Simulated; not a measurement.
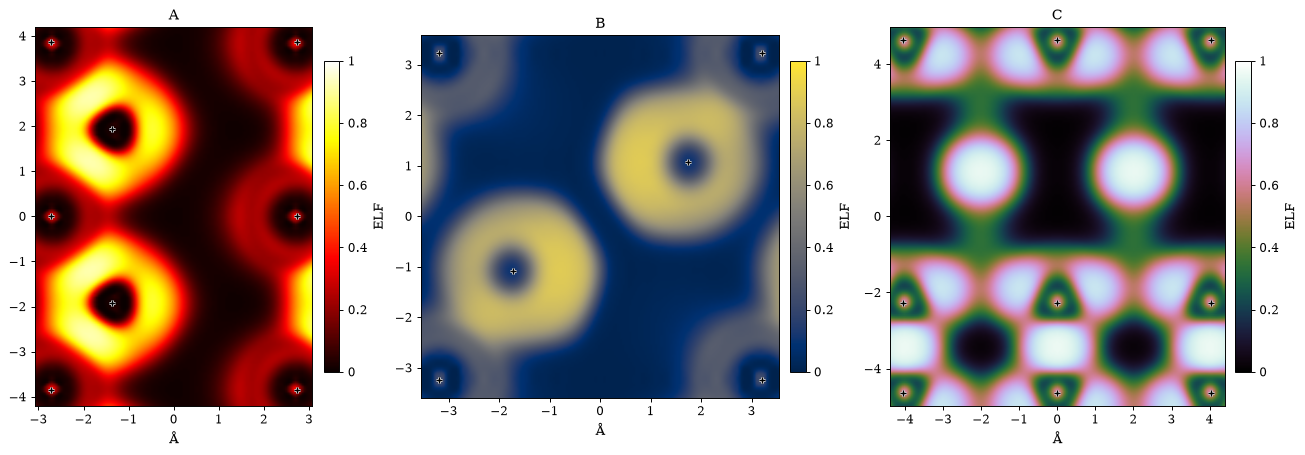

The electron localisation function of 3 systems, each on a plane through atoms (crosses mark nuclei in the plane).

Method: DFT, r2SCAN, plane waves, PAW.

System 1: Si, the (100) plane of the conventional cell. Space group R-3m; started from the diamond prototype, which need not be the ambient phase; changed on purpose from its base cell (epitaxial 111 strain +5.0%); computed pressure about −6 GPa in this cell.

```
CELL_PARAMETERS angstrom
2.85822 0.00000 -2.85822
-2.85822 2.85822 0.00000
5.34679 5.34679 5.34679
ATOMIC_POSITIONS crystal
Si 0.66667 0.33333 0.20587
Si 0.33333 0.66667 0.53920
Si 0.00000 0.00000 0.87253
Si 0.00000 0.00000 0.12747
Si 0.66667 0.33333 0.46080
Si 0.33333 0.66667 0.79413
```

System 2: GaP, the (101) plane of the conventional cell. Space group F-43m; started from the zincblende prototype, which need not be the ambient phase.

System 3: GeSe2, the (110) plane of the conventional cell. Space group P-3m1; started from the 1T (CdI2) bulk prototype, which need not be the ambient phase; changed on purpose from its base cell (hydrostatic strain +4.0%); computed pressure about −3 GPa in this cell.

Which map belongs to which system?

Panel A is system 2, GaP: the plane holds Ga and P. Ga–P (2.36 Å): the ELF peaks at about 0.90 in the valence shell of P, 0.9 Å from its nucleus, and is about 0.80 at the midpoint. Panel B is system 3, GeSe2: the plane holds Ge and Se. Ge–Se (2.61 Å): the ELF is about 0.75 at the midpoint. Panel C is system 1, Si: the plane holds Si. Si–Si (2.36 Å): the ELF peaks at about 0.95 between the atoms, as expected for a shared electron pair.

Timing: 3 timed runs behind this (r2SCAN single point; inputs of 2 to 3 atoms) took 2.9 to 10 s of wall time each, on 4 threads of Intel Xeon at 2.5 GHz (Skylake/Cascade Lake). Launch command: `dft run input.yaml --threads 4 --pin off --max-ram 4608MiB --backend cpu --events-out ev --progress --plain --runs-dir out`. The hosts were shared, so the times are rough. The program was a development build.
